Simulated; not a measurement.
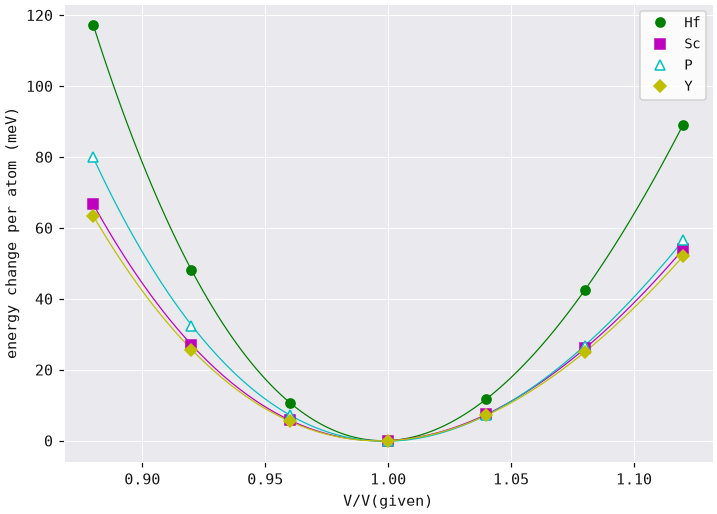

Plotted: energy change per atom against V/V(given), with one curve for each element, for Hf, P, Sc and Y (all in space group Im-3m (No. 229)).

Calculation: plane-wave DFT, scalar-relativistic PAW made under PBE with cores redone for the functional, no dispersion; the given relaxed cell is scaled uniformly, energy at zero smearing counts from the unscaled cell, pressure at the given Fermi-Dirac smearing is positive in compression. Level: PBEsol, no spin polarisation.

- wave cutoff: 420 eV
- smearing width: 0.1 eV

Settings that differ: Hf: k mesh 14×14×14; Sc: k mesh 14×14×14; P: k mesh 16×16×16; Y: k mesh 13×13×13; V(given) differs: Hf 21.29 Å³/atom, Sc 23.94 Å³/atom, P 13.69 Å³/atom, Y 31.47 Å³/atom.

Q: Order the curves by fitted bulk modulus, smallest first.

A: Y 40, Sc 55, Hf 106, P 108 GPa.

Time and hardware: 28 timed runs behind this (PBEsol equation of state) took 0.54 to 1.6 s of wall time each (median 0.94 s), on 2 threads of Arm Neoverse V1 (where recorded). Some hosts were shared, so the times are rough. The program was a development build.
